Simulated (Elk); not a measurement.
**Density-of-states calculation, with input and output: Ti**

The run: density-of-states calculation of Ti (P6₃/mmc, 2 atoms in the cell). Method and program: DFT, LDA (Perdew-Wang), all-electron APW+lo, core hole, Dirac cores, scalar-relativistic bands, no spin polarisation (Elk 11.2.3 (patched build)).

The structure was built on a prototype by a generator; it need not be a known phase. It belongs to a series of runs on one base structure; here: hole of 1 electron in 2p3/2 of atom 1 (Ti).

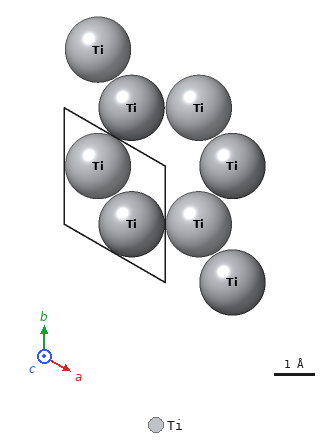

Fig. 1: The structure (spheres-only view of the cell of the calculation, repeated 2 × 2 × 1, along the c axis).

Results in brief

- outcome: converged
- space group (tolerance 0.01 Å): P6₃/mmc (194)
- total energy: −1687.362911 hartree
- Fermi energy: 0.231682 hartree
- hardware: 1 thread of Arm Neoverse V1, 24 GiB of memory available, shared host
- wall time: 24 s
- peak memory: 0.05 GiB

Input (elk.in)
```
tasks
  0
  10

xctype
  3

rgkmax
  7.0

gmaxvr
  12.0

lmaxapw
  8

lmaxo
  6

lmaxi
  3

nrmtscf
  1.5

nempty
  10

epspot
  1e-06

epsengy
  1e-05

maxscl
  120

lradstp
  4

swidth
  0.003

sppath
  './'

avec
  5.51084806988 0.00000000000 0.00000000000
  -2.75542403495 4.77253442492 0.00000000000
  0.00000000000 0.00000000000 8.92757387322

atoms
  2
  'Ti_h1.in'
  1
  0.333333333000 0.666666667000 0.250000000000   0.000 0.000 0.000
  'Ti.in'
  1
  0.666666667000 0.333333333000 0.750000000000   0.000 0.000 0.000

ngridk
  10 10 6

wplot
  150 100 1
  -0.45 0.75
```

Species file Ti.in
```
 'Ti'                                       : spsymb
 'titanium'                                 : spname
  -22.0000                                  : spzn
   87256.20317                              : spmass
  0.426401E-06    2.6000    49.1981    500    : rminsp, rmt, rmaxsp, nrmt
   9                                        : nstsp
   1   0   1   2.00000  T                   : nsp, lsp, ksp, occsp, spcore
   2   0   1   2.00000  T
   2   1   1   2.00000  T
   2   1   2   4.00000  T
   3   0   1   2.00000  F
   3   1   1   2.00000  F
   3   1   2   4.00000  F
   3   2   2   2.00000  F
   4   0   1   2.00000  F
   1                                        : apword
    0.1500   0  F                           : apwe0, apwdm, apwve
   0                                        : nlx
   5                                        : nlorb
   0   2                                    : lorbl, lorbord
    0.1500   0  F                           : lorbe0, lorbdm, lorbve
    0.1500   1  F
   1   2                                    : lorbl, lorbord
    0.1500   0  F                           : lorbe0, lorbdm, lorbve
    0.1500   1  F
   2   2                                    : lorbl, lorbord
    0.1500   0  F                           : lorbe0, lorbdm, lorbve
    0.1500   1  F
   0   2                                    : lorbl, lorbord
    0.1500   0  F                           : lorbe0, lorbdm, lorbve
   -2.2872   0  T
   1   2                                    : lorbl, lorbord
    0.1500   0  F                           : lorbe0, lorbdm, lorbve
   -1.4164   0  T
```

Command:
```bash
OMP_NUM_THREADS=1 elk
```

Standard output
```
┌─────────────────────────────────┐
│ Elk code version 11.2.3 started │
└─────────────────────────────────┘

┌──────────────────┐
│ Current task : 0 │
└──────────────────┘

Info(findsymcrys): atomic basis shift (lattice) :
  0.6666666670      0.3333333330      0.7500000000
See GEOMETRY.OUT for new atomic positions

┌───────────────────┐
│ Current task : 10 │
└───────────────────┘

Info(writedos):
 Total density of states written to TDOS.OUT

 Partial density of states written to PDOS_Sss_Aaaaa.OUT
 for all species and atoms

 Spin-quantisation axis :    0.000000000       0.000000000       1.000000000

 Eigenvalues of a random matrix symmetrised with the site
 symmetries in the Yₗₘ basis written to ELMIREP.OUT for all
 species and atoms. Degenerate eigenvalues correspond to
 irreducible representations of each site symmetry group

 Interstitial density of states written to IDOS.OUT

 Fermi energy is at zero in plots

 DOS units are states/Hartree/unit cell

┌──────────────────┐
│ Elk code stopped │
└──────────────────┘
```

INFO.OUT (set-up, first and last loops)
```
┌─────────────────────────┐
│ Elk code version 11.2.3 │
└─────────────────────────┘

All units are atomic (Hartree, Bohr, etc.)

┌─────────────────────────────────────────────────┐
│ Ground-state run starting from atomic densities │
└─────────────────────────────────────────────────┘

Lattice vectors :
   5.510848070       0.000000000       0.000000000
  -2.755424035       4.772534425       0.000000000
   0.000000000       0.000000000       8.927573873

Reciprocal lattice vectors :
   1.140148527      0.6582650587      -0.000000000
   0.000000000       1.316530117       0.000000000
   0.000000000      -0.000000000      0.7037953868

Unit cell volume      :    234.8015504
Brillouin zone volume :    1.056424938

Muffin-tin inner radius fraction :   0.1000000000E-01

Nuclei treated as point charges

Species : 1 (Ti_h1)
 parameters loaded from : Ti_h1.in
 name : titanium
 nuclear charge    :   -22.00000000
 electronic charge :    22.00000000
 atomic mass :    87256.20317
 muffin-tin radius :    2.600000000
 number of radial points in muffin-tin :    749
 inner part over the whole radius :   0.9767884305E-02
 number on inner part of muffin-tin    :    533
 approximate nuclear radius :   0.6805665174E-04
 number of mesh points to nuclear radius :    257
 atomic positions (lattice), magnetic fields (Cartesian) :
  1 :   0.00000000  0.00000000  0.00000000    0.00000000  0.00000000  0.00000000

Species : 2 (Ti)
 parameters loaded from : Ti.in
 name : titanium
 nuclear charge    :   -22.00000000
 electronic charge :    22.00000000
 atomic mass :    87256.20317
 muffin-tin radius :    2.600000000
 number of radial points in muffin-tin :    749
 inner part over the whole radius :   0.9767884305E-02
 number on inner part of muffin-tin    :    533
 approximate nuclear radius :   0.6805665174E-04
 number of mesh points to nuclear radius :    257
 atomic positions (lattice), magnetic fields (Cartesian) :
  1 :   0.33333333  0.66666667  0.50000000    0.00000000  0.00000000  0.00000000

Total number of atoms per unit cell :    2
Total muffin-tin volume :    147.2443533
 ratio of muffin-tin to unit cell volume :   0.6271012820

Spin treatment :
 spin-unpolarised

Number of Bravais lattice symmetries :   24
Number of crystal symmetries         :   12
Crystal has no inversion symmetry
Complex Hermitian eigensolver will be used

k-point grid :     10    10     6
k-point offset :    0.000000000       0.000000000       0.000000000
k-point set is reduced with full crystal symmetry group
Total number of k-points :       88

Muffin-tin radius times maximum |G+k| :    7.000000000
 using average radius
Maximum |G+k| for APW functions       :    2.692307692
Maximum (1/2)|G+k|²                   :    3.624260355
Maximum |G| for potential and density :    12.00000000
Constant for pseudocharge density :    8
 order of it for each species :   15  15
 order of it for pair densities of each species (exact exchange by exxq0 0: 15) :   10  10
Radial integration step length :    4

G-vector grid sizes :     24    24    35
Number of G-vectors :     6791

Maximum angular momentum used for
 APW functions            :    8
 outer part of muffin-tin :    6
 inner part of muffin-tin :    3

Total nuclear charge    :   -44.00000000
Total core charge       :    19.00000000
Total valence charge    :    25.00000000
Total excess charge     :    0.000000000
Total electronic charge :    44.00000000

Effective Wigner radius, rₛ :    1.084059762

Number of empty states         :     20
Total number of valence states :     33
Total number of core states    :     20

Third-order local-orbitals added for an l without core states : T
Total number of local-orbitals :     36

Exchange-correlation functional :      3     0     0
 Perdew-Wang/Ceperley-Alder, Phys. Rev. B 45, 13244 (1992)
 gradient requirement :    0
 local density approximation (LDA)

Smearing type :    3
 Fermi-Dirac
Smearing width :   0.3000000000E-02
Effective electronic temperature (K) :    947.3250744

Mixing type :    3
 Broyden mixing, J. Phys. A: Math. Gen. 17, L317 (1984)

Kohn-Sham potential initialised from atomic data

┌──────────────────────────────┐
│ Self-consistent loop started │
└──────────────────────────────┘

┌─────────────────┐
│ Loop number : 1 │
└─────────────────┘

Energies :
 Fermi                       :     0.16208110944846
 sum of occupied eigenvalues :     -995.90585392358
 electron kinetic            :      1700.1945460200
 core electron kinetic       :      1551.7767371143
 Coulomb                     :     -3308.5050370634
 Coulomb potential           :     -2591.7293895736
 nuclear-nuclear             :     -285.47758425991
 electron-nuclear            :     -3465.0347429927
 Hartree                     :      442.00729018921
 Madelung                    :     -2012.6403422766
 xc potential                :     -104.37101037002
 exchange                    :     -75.498600836330
 correlation                 :     -3.5826235143375
 electron entropic           :    -0.26194630648782E-02
 total energy                :     -1687.3943348571

Charges :
 core                        :    19.00000000
 valence                     :    25.00000000
 interstitial                :    2.349121272
 muffin-tins (core leakage)
  species : 1 (Ti_h1)
   atom 1                    :    21.53403180     ( -0.6959355918E-06)
  species : 2 (Ti)
   atom 1                    :    20.11684693     ( -0.7732174403E-06)
 total in muffin-tins        :    41.65087873
 total calculated charge     :    43.99933425
 total charge                :    44.00000000
 error                       :   0.6657478386E-03

┌─────────────────┐
│ Loop number : 2 │
└─────────────────┘

Energies :
 Fermi                       :     0.16334706447118
 sum of occupied eigenvalues :     -995.90630514806
 electron kinetic            :      1700.2520063163
 core electron kinetic       :      1551.9623076074
 Coulomb                     :     -3308.4416902583
 Coulomb potential           :     -2591.9384558046
 nuclear-nuclear             :     -285.47758425991
 electron-nuclear            :     -3464.6936999952
 Hartree                     :      441.72959399673
 Madelung                    :     -2012.4724623561
 xc potential                :     -104.21985565980
 exchange                    :     -75.480653773244
 correlation                 :     -3.5819296685391
 electron entropic           :    -0.26713257825785E-02
 total energy                :     -1687.2549387096

Charges :
 core                        :    19.00000000
 valence                     :    25.00000000
 interstitial                :    2.360783075
 muffin-tins (core leakage)
  species : 1 (Ti_h1)
   atom 1                    :    21.44183533     ( -0.6959359720E-06)
  species : 2 (Ti)
   atom 1                    :    20.19738160     ( -0.7732174812E-06)
 total in muffin-tins        :    41.63921692
 total calculated charge     :    43.99933264
 total charge                :    44.00000000
 error                       :   0.6673569773E-03

RMS change in Kohn-Sham potential (target) :   0.2622084574     (  0.1000000000E-05)
Absolute change in total energy (target)   :   0.1393961475     (  0.1000000000E-04)

[... loops left out ...]

┌──────────────────┐
│ Loop number : 17 │
└──────────────────┘

Energies :
 Fermi                       :     0.23168260379754
 sum of occupied eigenvalues :     -994.08452517086
 electron kinetic            :      1702.2916151487
 core electron kinetic       :      1551.9004923931
 Coulomb                     :     -3310.4232805031
 Coulomb potential           :     -2591.5626027041
 nuclear-nuclear             :     -285.47758425991
 electron-nuclear            :     -3469.0943535421
 Hartree                     :      444.14865729891
 Madelung                    :     -2014.6419791510
 xc potential                :     -104.81353761547
 exchange                    :     -75.640433567427
 correlation                 :     -3.5874587131506
 electron entropic           :    -0.33417947935722E-02
 total energy                :     -1687.3628994297

Charges :
 core                        :    19.00000000
 valence                     :    25.00000000
 interstitial                :    2.253919974
 muffin-tins (core leakage)
  species : 1 (Ti_h1)
   atom 1                    :    20.98429720     ( -0.6959365653E-06)
  species : 2 (Ti)
   atom 1                    :    20.76178283     ( -0.7732194458E-06)
 total in muffin-tins        :    41.74608003
 total calculated charge     :    43.99925157
 total charge                :    44.00000000
 error                       :   0.7484257313E-03

RMS change in Kohn-Sham potential (target) :   0.5446745827E-06 (  0.1000000000E-05)
Absolute change in total energy (target)   :   0.5980710512E-05 (  0.1000000000E-04)

Convergence targets achieved

┌──────────────────┐
│ Loop number : 18 │
└──────────────────┘

Energies :
 Fermi                       :     0.23168229690992
 sum of occupied eigenvalues :     -994.08453718313
 electron kinetic            :      1702.2916008135
 core electron kinetic       :      1551.9004869791
 Coulomb                     :     -3310.4232778912
 Coulomb potential           :     -2591.5626023202
 nuclear-nuclear             :     -285.47758425991
 electron-nuclear            :     -3469.0943486491
 Hartree                     :      444.14865501785
 Madelung                    :     -2014.6419767311
 xc potential                :     -104.81353567648
 exchange                    :     -75.640433388775
 correlation                 :     -3.5874587079007
 electron entropic           :    -0.33417960199662E-02
 total energy                :     -1687.3629109704

Charges :
 core                        :    19.00000000
 valence                     :    25.00000000
 interstitial                :    2.253920027
 muffin-tins (core leakage)
  species : 1 (Ti_h1)
   atom 1                    :    20.98429622     ( -0.6959365262E-06)
  species : 2 (Ti)
   atom 1                    :    20.76178375     ( -0.7732198597E-06)
 total in muffin-tins        :    41.74607997
 total calculated charge     :    43.99925157
 total charge                :    44.00000000
 error                       :   0.7484261937E-03

┌──────────────────────────────┐
│ Self-consistent loop stopped │
└──────────────────────────────┘

Wrote STATE.OUT
```

File LINENGY.OUT
```
Species : 1 (Ti_h1), atom : 1
 APW functions :
  l = 0, energy derivative = 0 :   0.1500000000
  l = 1, energy derivative = 0 :   0.1500000000
  l = 2, energy derivative = 0 :   0.1500000000
  l = 3, energy derivative = 0 :   0.1500000000
  l = 4, energy derivative = 0 :   0.1500000000
  l = 5, energy derivative = 0 :   0.1500000000
  l = 6, energy derivative = 0 :   0.1500000000
  l = 7, energy derivative = 0 :   0.1500000000
  l = 8, energy derivative = 0 :   0.1500000000
 local-orbital functions :
  l.o. = 1, l = 0, energy derivative = 0 :   0.1500000000
  l.o. = 1, l = 0, energy derivative = 1 :   0.1500000000
  l.o. = 2, l = 1, energy derivative = 0 :   0.1500000000
  l.o. = 2, l = 1, energy derivative = 1 :   0.1500000000
  l.o. = 3, l = 2, energy derivative = 0 :   0.1500000000
  l.o. = 3, l = 2, energy derivative = 1 :   0.1500000000
  l.o. = 4, l = 0, energy derivative = 0 :   0.1500000000
  l.o. = 4, l = 0, energy derivative = 0 :   -1.930480826
  l.o. = 5, l = 1, energy derivative = 0 :   0.1500000000
  l.o. = 5, l = 1, energy derivative = 0 :   -1.059816877
  l.o. = 6, l = 2, energy derivative = 0 :   0.1500000000
  l.o. = 6, l = 2, energy derivative = 1 :   0.1500000000
  l.o. = 6, l = 2, energy derivative = 2 :   0.1500000000

Species : 2 (Ti), atom : 1
 APW functions :
  l = 0, energy derivative = 0 :   0.1500000000
  l = 1, energy derivative = 0 :   0.1500000000
  l = 2, energy derivative = 0 :   0.1500000000
  l = 3, energy derivative = 0 :   0.1500000000
  l = 4, energy derivative = 0 :   0.1500000000
  l = 5, energy derivative = 0 :   0.1500000000
  l = 6, energy derivative = 0 :   0.1500000000
  l = 7, energy derivative = 0 :   0.1500000000
  l = 8, energy derivative = 0 :   0.1500000000
 local-orbital functions :
  l.o. = 1, l = 0, energy derivative = 0 :   0.1500000000
  l.o. = 1, l = 0, energy derivative = 1 :   0.1500000000
  l.o. = 2, l = 1, energy derivative = 0 :   0.1500000000
  l.o. = 2, l = 1, energy derivative = 1 :   0.1500000000
  l.o. = 3, l = 2, energy derivative = 0 :   0.1500000000
  l.o. = 3, l = 2, energy derivative = 1 :   0.1500000000
  l.o. = 4, l = 0, energy derivative = 0 :   0.1500000000
  l.o. = 4, l = 0, energy derivative = 0 :   -1.834823728
  l.o. = 5, l = 1, energy derivative = 0 :   0.1500000000
  l.o. = 5, l = 1, energy derivative = 0 :  -0.9724525269
  l.o. = 6, l = 2, energy derivative = 0 :   0.1500000000
  l.o. = 6, l = 2, energy derivative = 1 :   0.1500000000
  l.o. = 6, l = 2, energy derivative = 2 :   0.1500000000
```

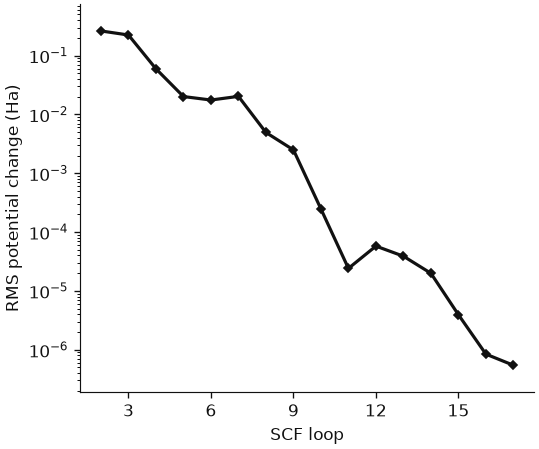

Fig. 2: Convergence of the self-consistent field: RMS potential change against the SCF loop. The residual comes down, with one marked jump up, by a factor of about 2.5, at step 12.

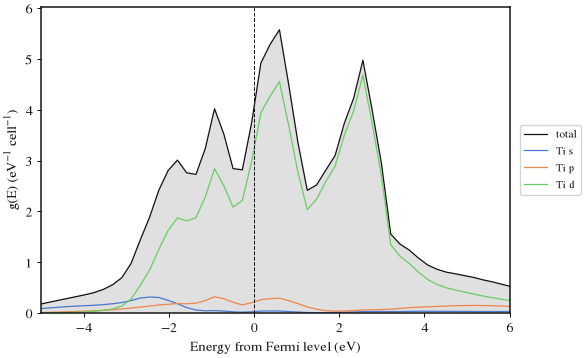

Fig. 3: Density of states (resolved by atom and angular momentum inside the muffin-tin spheres), with energies from the Fermi level.
